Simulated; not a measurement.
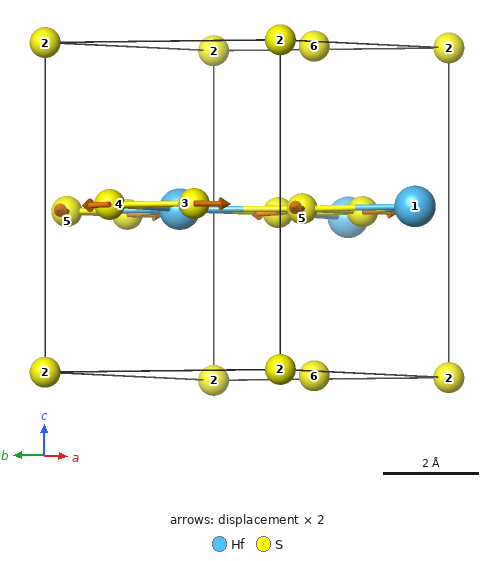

A relaxation of a crystal of HfS₅ (a generated structure, set up in P-6m2) (coarse preliminary run). The starting structure is drawn; orange arrows show the displacements (the part carried along by the change of the cell is left out), magnified 2 times.

Style: ball-and-stick. Shown: the cell of the calculation, from a free direction.

Method: DFT PBE, scalar-relativistic, plane waves, PAW. Set-up: plane-wave cutoff 420 eV; k-point mesh 6 × 6 × 4; occupations gaussian; smearing width 0.1 eV; no spin polarisation; cell and atoms relaxed; force threshold 0.04 eV/Å; at most 70 steps.

Which element moves most?

Sulfur: up to 0.41 Å, against 0.00 Å for hafnium.

What did the optimiser do to the structure, and how much energy did it gain?

The largest moves relative to the cell, 0.41 Å, are those of S3, S4 and S5. S3 goes along [1 −1 0]. Hf stays in place. The drawn cell changes as follows: a = b 5.147 → 5.042 Å (−2.0 %), c 7.004 → 7.223 Å (+3.1 %); the volume changes by −1.0 %. Near-neighbour distances that change, for instance: S3–S4 3.297 → 2.521 Å, S3–S4 (another image) 1.849 → 2.521 Å, Hf1–S3 2.607 → 2.521 Å. Near contacts open, among them: S3–S4 (1.85 → 2.52 Å), S3–S5 (1.85 → 2.52 Å), S4–S5 (1.85 → 2.52 Å). Among the angles between lasting bonds that change: S3–Hf1–S5 78.5° → 60.0°, S3–Hf1–S3 161.5° → 180.0°, Hf1–S3–Hf1 161.5° → 180.0°. The space group (tolerance 0.01 Å) goes from P-6m2 (No. 187) to P6/mmm (No. 191). The energy falls by 5.803 eV per cell of the calculation in 5 accepted moves (6 points after the start). Largest force component: 14 eV/Å at the start, 0.00033 eV/Å at the end. The pressure goes from 9.73 to −0.12 GPa. The SCF was repeated once at an unchanged geometry on a basis and grid sized afresh for the cell, which shifted the energy by 0.2 meV per cell of the calculation at most. The run took 2.2 min on 1 thread of Intel(R) Xeon(R) Processor @ 2.50GHz (Skylake/Cascade Lake), with other jobs on the host, peak memory 0.45 GiB.

Limits of the set-up: without a dispersion correction the spacing of layers or molecules that only dispersion holds together is unreliable.
